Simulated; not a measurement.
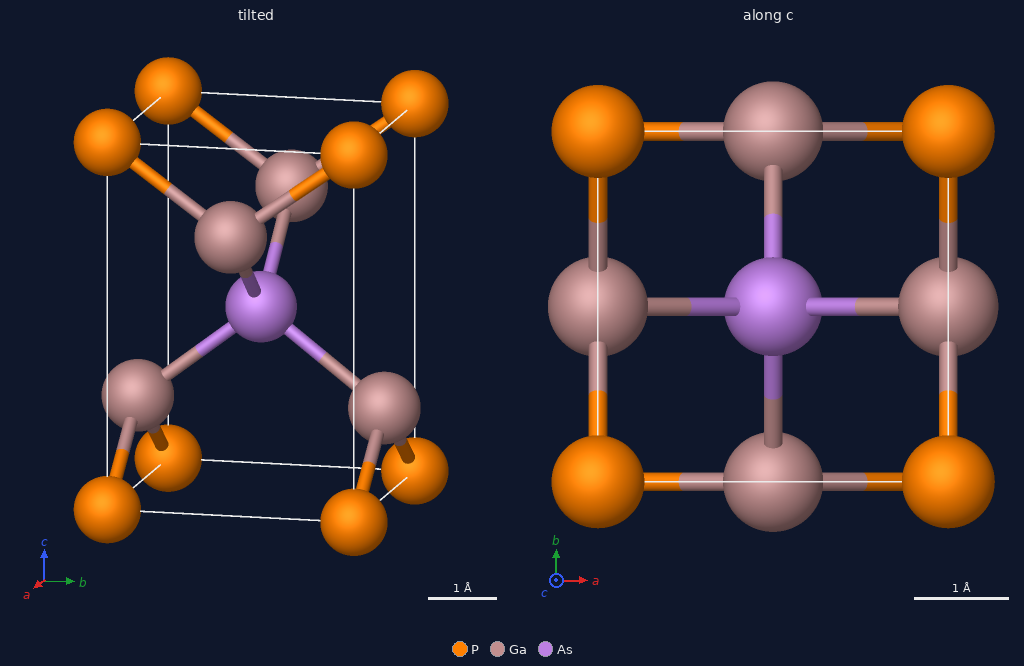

We look at a ball-and-stick model of the crystal slightly off an axis and along the c axis. The parallelepiped is the conventional unit cell.

Ga₂AsP, space group P-4m2 (No. 115), a = 3.756 Å, b = 3.756 Å, c = 5.553 Å, α = 90.00°, β = 90.00°, γ = 90.00°. The starting point was a structure type filled with these elements by a generator (whether the compound takes this form wasn't checked). The cell was then strained or its atoms displaced on purpose. The program was used for an electronic-structure calculation on it.

This one geometry was computed with an electronic-structure code (DFT, plane waves, PAW) at three levels of theory: HSE06, r2SCAN and PBE. It was relaxed with r2SCAN and then strained.

Question: Which level gives the highest pressure at this volume, and what does that say about its equilibrium volume?

Answer: Highest: PBE (11.6 GPa), which points to the largest equilibrium volume. Lowest, with the smallest volume: r2SCAN (8.9 GPa). Levels within 0.5 GPa of each other can't be told apart.

Question: How does the band gap change with the level of theory?

Answer: PBE: a gap of 0.86 eV, indirect; r2SCAN: a gap of 1.12 eV, indirect; HSE06: a gap of 1.47 eV, indirect.

Question: Collect the results in a table.

Answer:
| level | cutoff (eV) | k-mesh of the run's cell | gap (eV) | pressure (GPa) |
| --- | --- | --- | --- | --- |
| HSE06 | 420 | 4×4×4 | 1.47 | 10.0 |
| r2SCAN | 500 | 6×6×6 | 1.12 | 8.9 |
| PBE | 420 | 6×6×6 | 0.86 | 11.6 |

Gaps are taken on the k-mesh, the band path or extra points of each run.

Wall time of the runs with 4 atoms in the input: PBE single point, 3.5 s; r2SCAN single point, 8.4 s; HSE06 single point, 42 s. They ran on 4 threads (processor not recorded). This isn't a like-for-like benchmark. The program was a development build.
